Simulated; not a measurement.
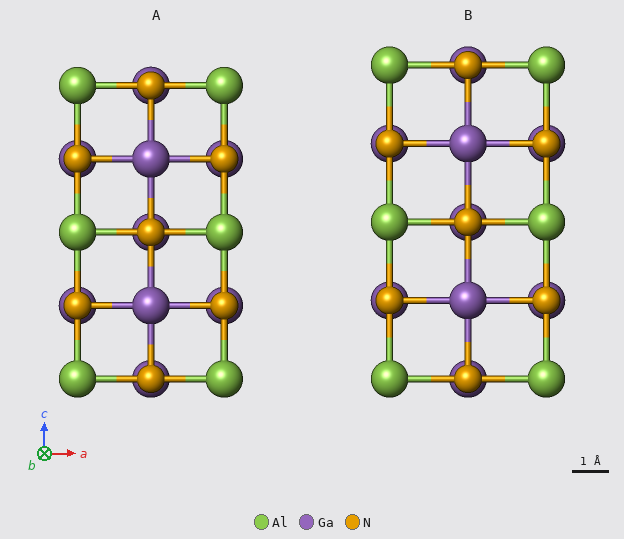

Two geometries of solid AlGa3N4 (built on the SrCa3O4-221 type type), drawn at one scale. One is the start of a relaxation, the other its converged end. The picture is a ball-and-stick view of the cell of the calculation, repeated 1 × 1 × 2 with one cell outlined, seen along the b axis.

Theory: DFT, PBEsol, plane waves, PAW. Settings: plane-wave cutoff 420 eV; k-point mesh 6 × 6 × 6; occupations fermi dirac; smearing width 0.03 eV; no spin polarisation; cell and atoms relaxed; force threshold 0.01 eV/Å; at most 120 steps.

Q: Which of the two is the end point?

A: Structure A is the relaxed one. No atom moves by more than 0.005 Å relative to the cell. The volume changes by −18.2 %, with a = b = c 4.471 → 4.181 Å (−6.5 %). Among the contacts that change: Ga–N 2.235 → 2.090 Å, Al–N 2.235 → 2.090 Å. The space group stays Pm-3m (No. 221). The energy falls by 234 meV per atom in 5 accepted moves (7 points after the start). All forces vanish by symmetry, so only the cell relaxes. The pressure goes from −30.53 to 0.00 GPa. The SCF was repeated twice at an unchanged geometry on a basis and grid sized afresh for the cell, which shifted the energy by 3.2 meV per atom at most.

Cost: the PBEsol relaxation behind this (8 atoms in its input) took 7 s (wall time) on 4 threads of Arm Neoverse V2, with a peak memory of 0.34 GiB. Command: `dft run input.yaml --threads 4 --pin off --max-ram 4608MiB --backend cpu --events-out ev --progress --plain --runs-dir out`. The host was shared with other jobs. The program was a development build.
